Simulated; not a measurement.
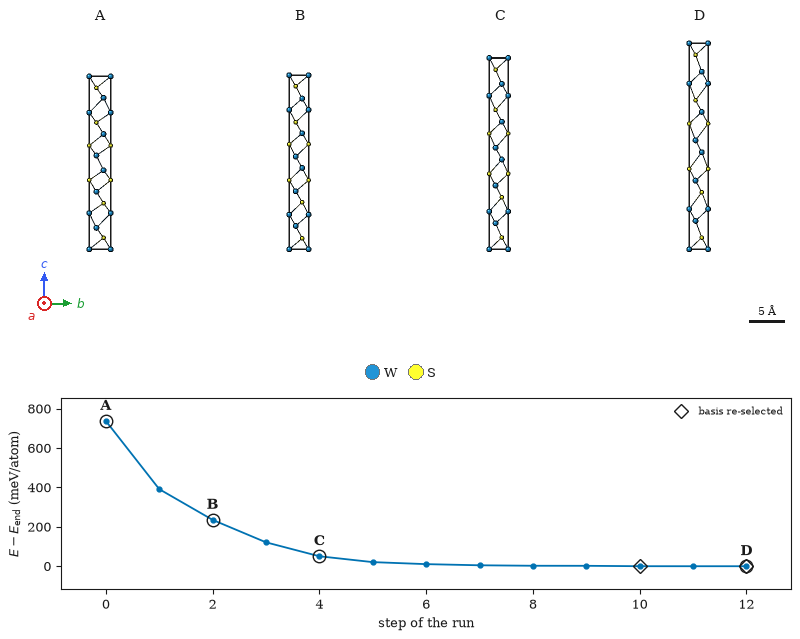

Frames of a relaxation of a crystal of W₃S₂ (built on the tetradymite_166 type) (coarse preliminary run), marked on the history of the run. Style: ball-and-stick. Shown: the conventional cell (3 times the calculation's cell), along the a axis. Lengths and directions refer to the drawn axes.

Case: tetradymite type (R-3m, No. 166).

Theory: DFT PBE, scalar-relativistic, plane waves, PAW. Settings: plane-wave cutoff 420 eV; k-point mesh 6 × 6 × 6; occupations gaussian; smearing width 0.1 eV; no spin polarisation; cell and atoms relaxed; force threshold 0.04 eV/Å; at most 70 steps.

Question: Describe the path.

Answer: The energy falls by 738 meV per atom in 10 accepted moves (12 points after the start). The largest force component goes from 2 to 0.0052 eV/Å. Pressure: −22.93 GPa at the start and 0.06 GPa at the end. The SCF was repeated twice at an unchanged geometry on a basis and grid sized afresh for the cell, which shifted the energy by 2.0 meV per atom at most. The largest moves relative to the cell, 0.41 Å, are those of W atoms. By element the largest moves are W 0.41 Å, S 0.30 Å. Cell: a = b 3.571 → 3.131 Å (−12.3 %), c 24.831 → 29.590 Å (+19.2 %). Volume −8.4 %. Some distances before and after: S–W 2.503 → 3.008 Å, W–W 2.962 → 2.485 Å, W–W 3.571 → 3.131 Å, S–W 2.644 → 2.464 Å. Bond angles that change, for instance: W–S–W 91.0° → 62.7°, S–W–S 91.0° → 62.7°, W–S–W 91.9° → 108.8°. The space group stays R-3m (No. 166). Cost: 83 s on 1 thread of Intel(R) Xeon(R) Platinum 8488C (Sapphire Rapids), with other jobs on the host, peak memory 0.43 GiB. Energy changes below include the shifts from bases selected anew. From step 0 to 2: W atoms move most (0.26 Å), volume −18.2 %, energy −502 meV per atom. From step 2 to 4: W atoms move most (0.05 Å), volume +4.9 %, energy −185 meV per atom. From step 4 to 12: S atoms move most (0.15 Å), volume +6.7 %, energy −50.6 meV per atom.
